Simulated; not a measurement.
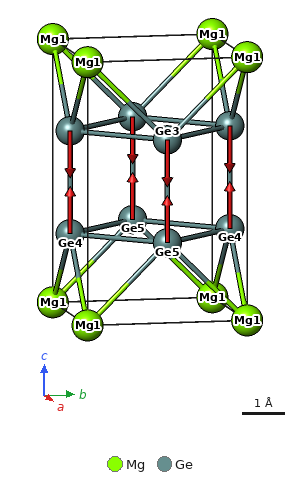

This is a relaxation of solid MgGe4 (a generated structure, set up in P4/mmm). The starting structure is drawn; red arrows show the displacements (the part carried along by the change of the cell is left out), magnified 50 times.

The picture is a ball-and-stick view of the cell of the calculation, seen slightly off an axis.

The calculation used DFT PBE+D3(BJ), scalar-relativistic, plane waves, PAW. (plane-wave cutoff 420 eV; k-point mesh 10 × 10 × 6; occupations gaussian; smearing width 0.1 eV; no spin polarisation; cell and atoms relaxed; force threshold 0.01 eV/Å; at most 80 steps)

Atoms of which element are displaced furthest, and by how much?

Answer. Germanium: up to 0.023 Å, against 0.000 Å for magnesium.

Describe the change and its energy.

Answer. After 4 accepted moves (6 points after the start) the energy has fallen by 7.5 meV per atom. The largest force component goes from 0.039 to under 0.0001 eV/Å. Pressure: 0.46 GPa at the start and 0.00 GPa at the end. The line search rejected the trial step at point 2 of the run, counted from 0. At 1 point the geometry stayed and the basis and grid were re-selected for the new cell (energy shift of less than 0.05 meV per atom at most each time). The largest moves relative to the cell, 0.023 Å, are those of Ge atoms. Mg stays in place. Cell: a = b 3.930 → 3.871 Å (−1.5 %), c 6.401 → 6.638 Å (+3.7 %). Volume +0.6 %. Near-neighbour distances that change, for instance: Ge–Mg 2.767 → 2.815 Å, Ge–Ge 2.504 → 2.550 Å, Ge–Ge 2.779 → 2.737 Å. The space group stays P4/mmm (No. 123). Cost: 4.2 min on 1 thread of Intel(R) Xeon(R) Processor @ 2.50GHz (Skylake/Cascade Lake) (shared host), peak memory 0.56 GiB.
